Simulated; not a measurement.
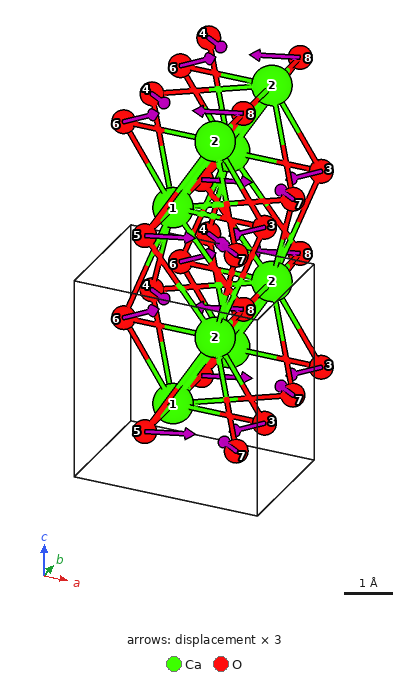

A relaxation of a crystal of CaO$_{3}$ (built on the Ni3Sn (D0_19)_194 type) (coarse preliminary run). The starting structure is drawn; purple arrows show the displacements (the part carried along by the change of the cell is left out), magnified 3 times.

The picture is a ball-and-stick view of the cell of the calculation, repeated 1 × 2 × 2 with one cell outlined, seen slightly off an axis.

Case: Ni3Sn (D0_19) type (P6_3/mmc, No. 194).

These are results of an electronic-structure code, DFT PBE, scalar-relativistic, plane waves, PAW, not measurements. (plane-wave cutoff 420 eV; k-point mesh 6 × 6 × 4; occupations gaussian; smearing width 0.1 eV; collinear spin; cell and atoms relaxed; force threshold 0.04 eV/Å; at most 70 steps)

**Which element moves most?**

Oxygen: up to 0.37 Å, against 0.00 Å for calcium.

**What happened in the run?**

The largest moves relative to the cell, 0.37 Å, are those of O3, O4, O5, O6, O7 and O8. O3 goes along [−1 −2 0]. Ca stays in place. The volume changes by −2.1 %, with a = b 5.295 → 5.081 Å (−4.0 %), c 4.250 → 4.517 Å (+6.3 %). Some distances before and after: Ca1–O4 2.616 → 2.507 Å, Ca1–O3 2.647 → 2.568 Å. Bond angles that change, for instance: Ca2–O7–Ca2 108.7° → 128.5°, Ca1–O7–Ca1 179.9° → 163.1°, Ca1–O7–Ca2 90.0° → 93.7°. The space group stays P6_3/mmc (No. 194). After 7 accepted moves (10 points after the start) the energy has fallen by 1.328 eV per cell of the calculation. The largest force component goes from 0.54 to under 0.0001 eV/Å. Pressure: −6.83 GPa at the start and −0.08 GPa at the end. The line search rejected the trial step at point 3 of the run, counted from 0. At 2 points the geometry stayed and the basis and grid were re-selected for the new cell (energy shift of 20.2 meV per cell of the calculation at most each time).

Limits of the set-up: the k-point mesh may be coarse for a cell with partly filled bands.

Timing: the PBE cell relaxation behind this (8 atoms in its input) took 2 min (wall time) on one thread of Arm Neoverse V2, with a peak memory of 0.43 GiB. Launch command: `dft run input.yaml --threads 1 --pin off --max-ram 2560MiB --backend cpu --events-out ev --progress --plain --runs-dir out`. The host was shared with other jobs. The program was a development build.
